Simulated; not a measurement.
# What a change does: single-point calculation on CoSi

System: CoSi (Pm-3m, 2 atoms in the cell).
Method of run 1: DFT, PBE, all-electron PAW with datasets made for the crystal, scalar-relativistic, no spin polarisation.

Its volume is 0.55 times that of the source entry. Text and figures count atoms from 1; the logs count them from 0 in places.

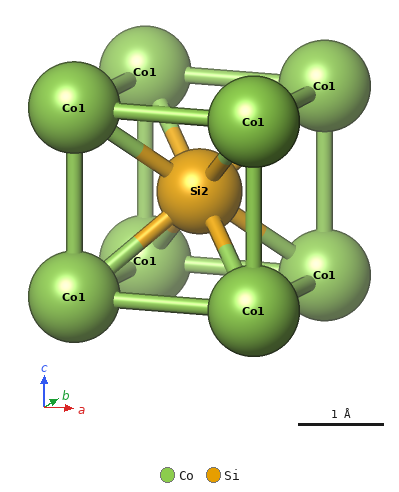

Fig. 1: The structure (ball-and-stick view of the cell of the calculation, seen slightly off an axis; atoms are numbered from 1 in the order of the input).

The input, run 1:
```yaml
crystal:
  lattice:
    - [2.2780229704, 0.0, 0.0]
    - [0.0, 2.2780229704, 0.0]
    - [0.0, 0.0, 2.2780229704]
  atoms:
    - { symbol: Co, position: [0.0, 0.0, 0.0] }
    - { symbol: Si, position: [0.5, 0.5, 0.5] }
kpoints:
  mp_grid: { grid: [14, 14, 14] }
scf:
  occupations: { method: fermi_dirac, width: 0.1 }
hamiltonian:
  xc: pbe
  pseudopotentials: { kind: all_electron, datasets: crystal }
output:
  forces: true
  stress: true
  eigenvalues: true
```

Command:
```bash
dft run input.yaml --threads 1 --pin off --max-ram 2048MiB --backend cpu --events-out ev --progress --plain --runs-dir out
```

Hardware: 1 thread of Arm Neoverse V1, 24 GiB of memory available, shared host.

Output, shortened to warnings, some set-up lines, iterations and results (run 1):
```
Basis set: ecut = 520 eV, 305 PW (Γ), exchange–correlation on 36×36×36 points (8 copies of the dense FFT grid, shifted against one another)
Symmetry: 48 space group operations
k-points: 120 of 2744
Initial density: superposition of atomic densities (neutral atoms: chi_scale 0, normalization atom)
[...]
SCF iter   1: F=—  HF=-45803.251768 eV  |F-HF|=—  |Δ(HF+E_count)|=         —  Δρ=2.58e-1  dr2=5.54e0  ethr=1.30e-2  ⟨swp⟩=2.6  Hψ=11417  notcnv=0
SCF iter   2: F=—  HF=-45802.265073 eV  |F-HF|=—  |Δ(HF+E_count)|=   9.87e-1  Δρ=5.82e-2  dr2=1.73e-1  ethr=5.58e-4  ⟨swp⟩=2.5  Hψ=9973  notcnv=0  defer=5
SCF iter   3: F=—  HF=-45802.111742 eV  |F-HF|=—  |Δ(HF+E_count)|=   1.53e-1  Δρ=9.43e-2  dr2=7.73e-1  ethr=5.58e-4  ⟨swp⟩=3.4  Hψ=6194  notcnv=0
SCF iter   4: F=—  HF=-45801.973294 eV  |F-HF|=—  |Δ(HF+E_count)|=   1.38e-1  Δρ=3.29e-2  dr2=7.50e-2  ethr=5.58e-4  ⟨swp⟩=3.1  Hψ=5956  notcnv=0
SCF iter   5: F=—  HF=-45802.007270 eV  |F-HF|=—  |Δ(HF+E_count)|=   3.40e-2  Δρ=1.80e-2  dr2=2.43e-2  ethr=2.59e-4  ⟨swp⟩=2.0  Hψ=4950  notcnv=0
SCF iter   6: F=—  HF=-45802.008177 eV  |F-HF|=—  |Δ(HF+E_count)|=   9.07e-4  Δρ=2.04e-3  dr2=3.95e-4  ethr=8.39e-5  ⟨swp⟩=2.9  Hψ=4763  notcnv=0
SCF iter   7: F=—  HF=-45802.008950 eV  |F-HF|=—  |Δ(HF+E_count)|=   7.73e-4  Δρ=3.65e-4  dr2=8.10e-6  ethr=1.36e-6  ⟨swp⟩=2.8  Hψ=5100  notcnv=0
SCF iter   8: F=—  HF=-45802.008887 eV  |F-HF|=—  |Δ(HF+E_count)|=   6.33e-5  Δρ=6.67e-5  dr2=1.88e-7  ethr=2.79e-8  ⟨swp⟩=3.0  Hψ=4301  notcnv=0
SCF iter   9: F=-45802.008887 eV  HF=-45802.008887 eV  |F-HF|=1.62e-8  |Δ(HF+E_count)|=   5.06e-8  Δρ=1.80e-5  dr2=2.16e-8  ethr=6.50e-10  ⟨swp⟩=3.0  Hψ=4459  notcnv=0
SCF 1 converged in 9 iterations: F = -45802.008885 eV  dr2 = 2.16e-8
  Residual-converged pass: ⟨swp⟩=3.0  Hψ=5507  notcnv=0  max |occ|·‖R‖ = 4.8e-6 eV (tolerance 5.3e-6 eV)  dr2=2.26e-8  dr2_onsite=1.56e-8  max |Δocc| = 1.0e-10
SCF converged after 9 iterations
Free energy (F): -45802.008885 eV
Harris-Foulkes:  -45802.008885 eV  (|F-HF|=1.62e-8)
Internal energy: -45801.977135 eV  (E = F + TS)
E sigma→0 (E₀):  -45801.993010 eV
Entropy (-TS):   -0.031750 eV (-15.875 meV/atom)
Past the cutoff: the bands carry plane waves up to 1.75 times it, of which those up to 1.5 times it add -0.000213 eV an atom, each by itself; the spheres take 0.000162 eV an atom off the energy for waves past 1.75 times it
By the cutoff:   a pressure is off by up to 0.009 GPa (1.2 times the spheres' own share and the shells' term, over an atom's volume, and 0.004 GPa: a bound that held against runs at twice the plane waves)
Past the cutoffs: a stress includes 0.0020 GPa for waves and charges beyond them, in addition to the slope of what the spheres take
In the spheres:  the bands' charges fall short by 4.5e-7 e at most (sound up to 1e-3)
Fermi energy:    36.191295 eV
--- Per-component energies (eV) ---
  E_band       = -424.704790
  E_kinetic    = 432.838471
  E_local      = -2024.342748  (includes V_loc(G=0)·N_el)
  E_nonlocal   = -1070.469176
  E_hartree    = 1140.432784
  E_xc         = -136.597098
  E_vxc        = -178.615309  (∫ρ·V_xc dr)
  E_paw        = -47306.800302  (= ΣΔE_a)
  E_vpaw       = -7944.939401  (= ΣTr[D̂ρ^β])
  E_ewald      = -4917.004833
  E_smearing   = -0.031750  (= −TS)
  E_closure    = 8079.965767  (closes the sum)
  Σ components = -45802.008885   (vs F -45802.008885, Δ=0.00e0)
  The terms above E_closure are by the made datasets' own strengths, without shells solved beside the bands.
--- Forces (eV/Å), atoms counted from 1 ---
  atom   1  Co    -0.00000000     0.00000000     0.00000000
  atom   2  Si     0.00000000     0.00000000     0.00000000
  max |Σ_I F_I| component: 2.70e-30 eV/Å
--- Stress (GPa, compression-positive) ---
      492.283585       0.000000      -0.000000
        0.000000     492.283585       0.000000
        0.000000       0.000000     492.283585
  P = ⅓ Tr σ = 492.2836 GPa (4922.836 kbar)
```

The input of run 2 differs as follows (lines with − go, lines with + come):
```diff
-  pseudopotentials: { kind: all_electron, datasets: crystal }
+  pseudopotentials: { kind: nc }
```

What does this change do to the results?

The total energies belong to different models, so their difference says nothing on which is more stable or more accurate. The pressure goes from 492.28 to 489.19 GPa. The SCF takes 7 iterations against 9. The plane waves at Γ go from 305 to 1309. On the same kind of shared host run 2 took about 0.42 times as long. The two runs start from different initial densities, which also moves the count.

Output, shortened to warnings, some set-up lines, iterations and results (run 2):
```
Basis set: ecut = 1306.14654 eV, 1309 PW (Γ), exchange–correlation on 54×54×54 points (8 copies of the dense FFT grid, shifted against one another)
Symmetry: 48 space group operations
k-points: 120 of 2744
Initial density: superposition of atomic densities (chi_scale 0.1, normalization cell, long waves kept (reshape's long-wave potential 0.00 eV rms))
[...]
SCF iter   1: F=—  HF=-4271.863376 eV  |F-HF|=—  |Δ(HF+E_count)|=         —  Δρ=6.60e-2  dr2=4.44e-1  ethr=3.10e-3  ⟨swp⟩=6.1  Hψ=10208  notcnv=0
SCF iter   2: F=—  HF=-4271.742252 eV  |F-HF|=—  |Δ(HF+E_count)|=   1.21e-1  Δρ=4.30e-2  dr2=1.56e-1  ethr=2.11e-3  ⟨swp⟩=2.0  Hψ=3211  notcnv=0  defer=12
SCF iter   3: F=—  HF=-4271.707218 eV  |F-HF|=—  |Δ(HF+E_count)|=   3.50e-2  Δρ=5.17e-2  dr2=2.07e-1  ethr=7.41e-4  ⟨swp⟩=2.1  Hψ=3493  notcnv=0  defer=12
SCF iter   4: F=—  HF=-4271.660119 eV  |F-HF|=—  |Δ(HF+E_count)|=   4.71e-2  Δρ=4.98e-3  dr2=6.67e-4  ethr=7.41e-4  ⟨swp⟩=2.4  Hψ=3203  notcnv=0  defer=12
SCF iter   5: F=—  HF=-4271.659846 eV  |F-HF|=—  |Δ(HF+E_count)|=   2.74e-4  Δρ=4.22e-4  dr2=3.60e-6  ethr=3.18e-6  ⟨swp⟩=2.2  Hψ=3318  notcnv=0  defer=11
SCF iter   6: F=—  HF=-4271.659845 eV  |F-HF|=—  |Δ(HF+E_count)|=   4.07e-7  Δρ=6.69e-5  dr2=1.44e-7  ethr=1.71e-8  ⟨swp⟩=2.5  Hψ=3128  notcnv=0  defer=11
SCF iter   7: F=-4271.659845 eV  HF=-4271.659845 eV  |F-HF|=3.77e-10  |Δ(HF+E_count)|=   2.69e-8  Δρ=7.71e-6  dr2=1.45e-9  ethr=4.76e-10  ⟨swp⟩=7.3  Hψ=9187  notcnv=0
SCF 1 converged in 7 iterations: F = -4271.659845 eV  dr2 = 1.45e-9
SCF converged after 7 iterations
Free energy (F): -4271.659845 eV
Harris-Foulkes:  -4271.659845 eV  (|F-HF|=3.77e-10)
Internal energy: -4271.628510 eV  (E = F + TS)
E sigma→0 (E₀):  -4271.644178 eV
Entropy (-TS):   -0.031335 eV (-15.667 meV/atom)
Fermi energy:    34.140310 eV
--- Per-component energies (eV) ---
  E_band       = 63.130402
  E_kinetic    = 1953.858673
  E_local      = -2903.173597  (includes V_loc(G=0)·N_el)
  E_nonlocal   = -487.968266
  E_hartree    = 1073.355568
  E_xc         = -827.930260
  E_vxc        = -646.295826  (∫ρ·V_xc dr)
  E_ewald      = -3079.770629
  E_smearing   = -0.031335  (= −TS)
  E_closure    = -0.000000  (closes the sum)
  Σ components = -4271.659845   (vs F -4271.659845, Δ=0.00e0)
--- Forces (eV/Å), atoms counted from 1 ---
  atom   1  Co    -0.00000000     0.00000000     0.00000000
  atom   2  Si    -0.00000000     0.00000000     0.00000000
  max |Σ_I F_I| component: 9.86e-31 eV/Å
--- Stress (GPa, compression-positive) ---
      489.192472       0.000000       0.000000
        0.000000     489.192472      -0.000000
        0.000000       0.000000     489.192472
  P = ⅓ Tr σ = 489.1925 GPa (4891.925 kbar)
```

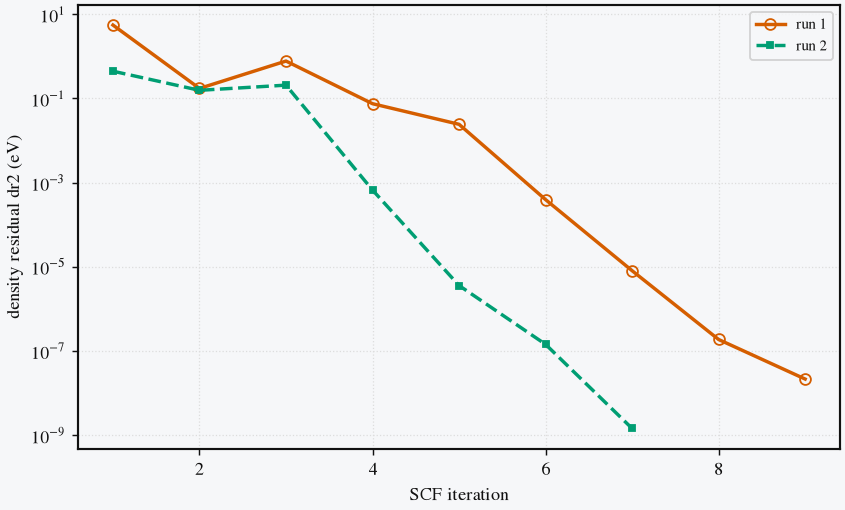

Fig. 2: Convergence of the two runs: density residual dr2 against the SCF iteration. Run 1 takes 9 iterations in all, and run 2 takes 7.

The two runs side by side:

| quantity | run 1 | run 2 |
| --- | --- | --- |
| outcome | converged | converged |
| free energy per atom (eV) | −22901.0044 | −2135.8299 |
| energy per atom, smearing taken to zero (eV) | −22900.9965 | −2135.8221 |
| pressure (GPa) | 492.28 | 489.19 |
| largest force (eV/Å) | 0.000 | 0.000 |
| SCF iterations | 9 | 7 |
| irreducible k-points | 120 | 120 |
| plane waves at Γ | 305 | 1309 |
| wall time (shared host) | 15 s | 6.6 s |

For both runs: The run has no spin polarisation, so a magnetic state may lie lower. For run 1: The cell is under a pressure of 492 GPa at this level, so it is not at its volume of zero pressure. For run 2: The cell is under a pressure of 489 GPa at this level, so it is not at its volume of zero pressure.
